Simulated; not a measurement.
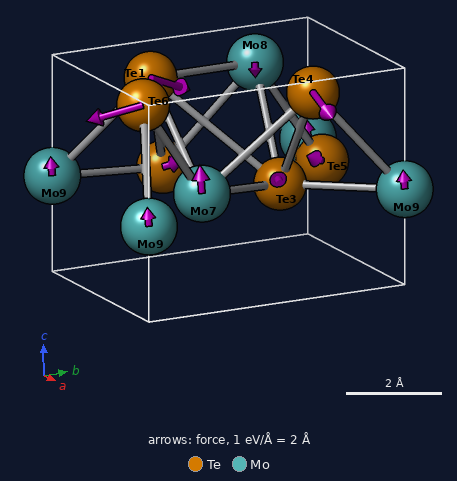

Starting geometry of solid Te₂Mo (built on the K2O-143 type type) with the computed forces as purple arrows. The picture is a ball-and-stick view of the cell of the calculation, reduced to other axes, seen slightly off an axis. Lengths and directions refer to the drawn axes.

Level of theory: DFT, PBEsol, plane waves, PAW. Set-up: plane-wave cutoff 420 eV; k-point mesh 4 × 4 × 4; occupations fermi dirac; smearing width 0.03 eV; no spin polarisation; cell and atoms relaxed; force threshold 0.01 eV/Å; at most 120 steps.

**What follows when this structure is relaxed?**

It isn't relaxed: the largest force vector, on a Te atom, is 0.67 eV/Å. The final displacements follow the starting forces only in part (cosine between the two patterns 0.40). The largest move relative to the cell is that of a Mo atom, 0.87 Å along +c. Largest moves by element: Mo 0.87 Å, Te 0.37 Å. The drawn cell changes as follows: a = b 7.742 → 7.215 Å (−6.8 %), c 4.657 → 4.411 Å (−5.3 %); the volume changes by −17.8 %. Near-neighbour distances that change, for instance: Mo–Te 3.409 → 4.197 Å, Te–Te 4.055 → 3.333 Å, Mo–Te 3.221 → 2.753 Å, Mo–Te 3.258 → 2.852 Å. Among the angles between lasting bonds that change: Te–Mo–Te 139.5° → 180.0°, Te–Mo–Te 139.6° → 180.0°, Te–Mo–Te 78.7° → 105.9°. The space group (tolerance 0.01 Å) goes from P1 (No. 1) to P-3 (No. 147). After 9 accepted moves (10 points after the start) the energy has fallen by 3.561 eV per cell of the calculation. The largest force component goes from 0.64 to 0.0015 eV/Å. The pressure goes from −14.06 to 0.00 GPa. The SCF was repeated once at an unchanged geometry on a basis and grid sized afresh for the cell, which shifted the energy by 6.9 meV per cell of the calculation at most.

Cost: the PBEsol relaxation behind this (9 atoms in its input) took 3.6 min of wall time on 2 threads of AMD EPYC 7R13 (Zen 3), with a peak memory of 1 GiB. The command was `dft run input.yaml --threads 2 --pin off --max-ram 29491MiB --backend cpu --events-out ev --progress --plain --runs-dir out`. The host was shared with other jobs. The program was a development build.
